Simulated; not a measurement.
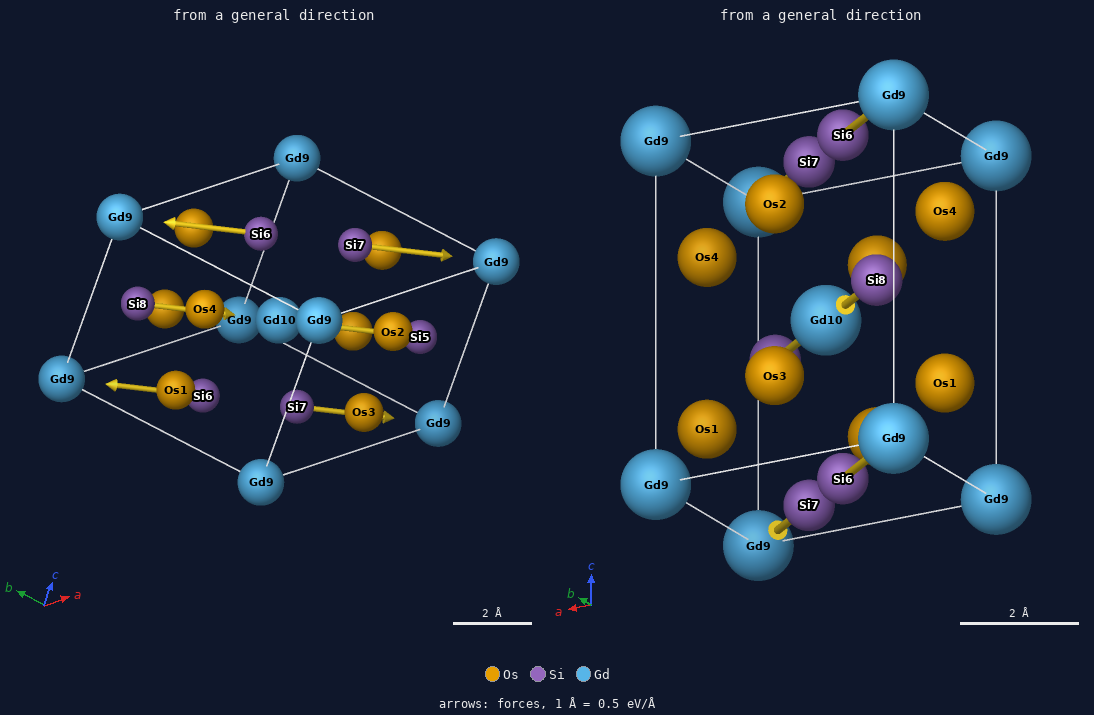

The figure gives a spheres-only picture of the atoms, viewed from two general directions. The edges of the cell (the run's own, in a reduced setting) are marked. The arrows are the computed forces on the atoms.

System: GdSi₂Os₂. Results below were computed with an electronic-structure code, DFT, PAW plane waves, r2SCAN; the settings were plane waves up to 500 eV, k-points about 0.33 Å⁻¹ apart, Fermi-Dirac smearing of 0.1 eV, collinear spins.

Question: Are the atoms in equilibrium?

Answer: No. The atoms still feel forces of up to about 1.1 eV/Å, far above a usual threshold of 0.01 to 0.03 eV/Å.

Question: Find the atom with the largest force.

Answer: All Si atoms, about 1.1 eV/Å.

This is a generated cell, made by putting these elements into a known structure type (the compound may or may not exist in this form), not relaxed. A calculation with the program used it as input.

The run behind this (10 atoms in its input) took 4.1 min (wall time) on 2 threads (processor not recorded). The program was a development build.
